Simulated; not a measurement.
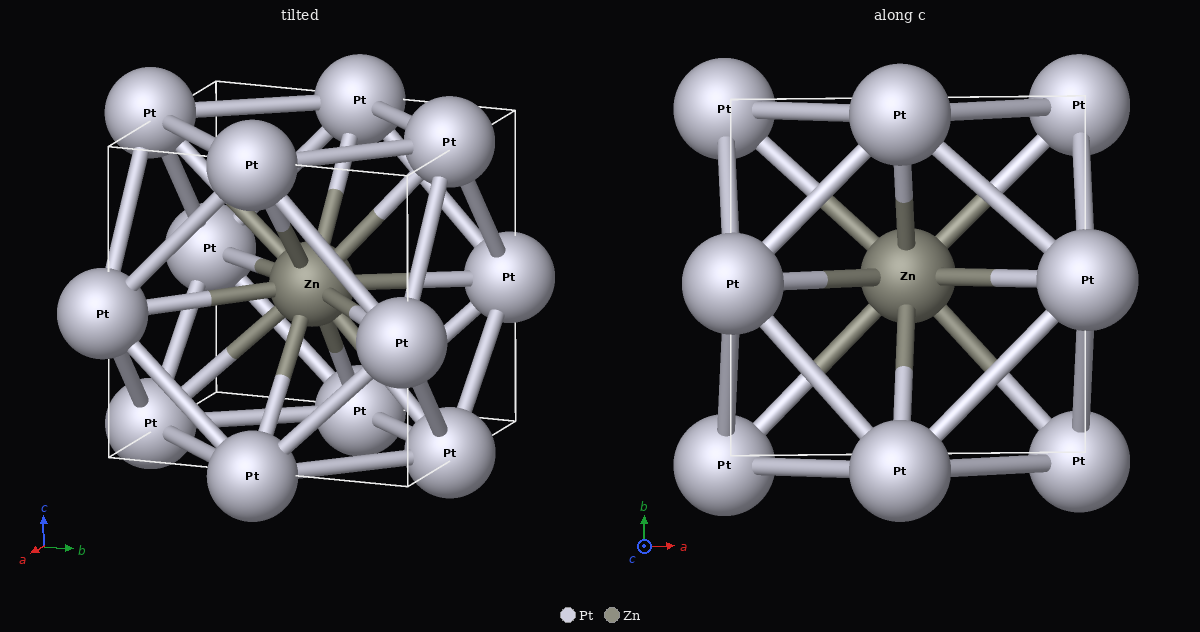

We look at a ball-and-stick model of the crystal slightly off an axis and along the c axis. Thin lines show the unit cell, with boundary atoms drawn in all their periodic places. Some atoms of the next cells are drawn as well. Cell: a = 3.98 Å, b = 4.00 Å, c = 4.00 Å, α = 90.89°, β = 89.78°, γ = 89.41°.

The geometry is that of a generated cell, made by putting these elements into a known structure type (the compound may or may not exist in this form), with the atoms shaken, without relaxation. An electronic-structure calculation with the program was run on it.

Q: What is this?

A: Formula: ZnPt3. Its symmetry is the lowest possible, P1. It is a distorted form of a primitive cubic structure, space group Pm-3m (No. 221) within 0.45 Å: Cu₃Au (L1₂) type. It has 4 atoms to the cell (1 Zn, 3 Pt).

Method used: DFT, PAW plane waves, LDA, spin-orbit. It ran with a kinetic-energy cutoff of 420 eV, k-points on a 5×5×5 grid, Fermi-Dirac smearing of 0.022 eV, no moments seeded, so the run stays non-magnetic, spinor wavefunctions.

Q: What is the electronic character?

A: A metal: bands cross the Fermi level.

Q: What charge does Bader's analysis assign to each element?

A: Zn +0.69 e; Pt -0.23 e.

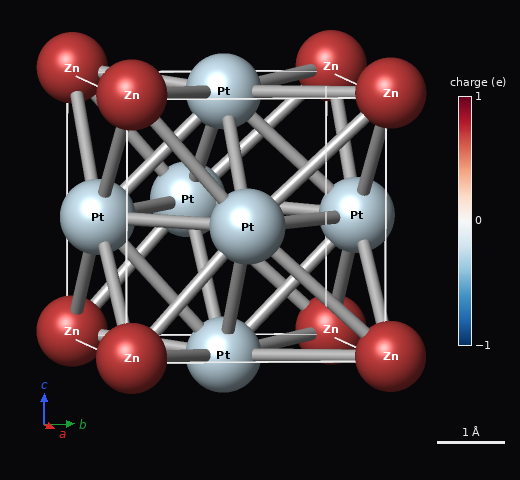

The atoms coloured by those charges. The run's cell of 4 atoms is drawn, so axes and origin can differ from the first picture.

Q: Are forces and stress small enough to call this relaxed?

A: No. The largest force is 1.16 eV/Å, on Pt. The pressure is -19.2 GPa, so the cell would contract.

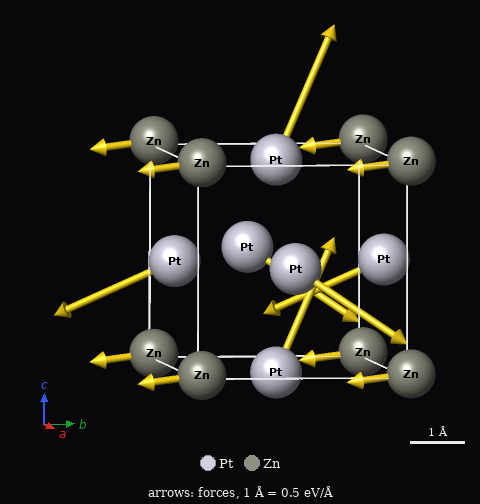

The forces as arrows. The run's cell of 4 atoms is drawn, so axes and origin can differ from the first picture.

Cost: the run behind this (4 atoms in its input) took 93 s (wall time) on 2 threads (processor not recorded). The program was a development build.
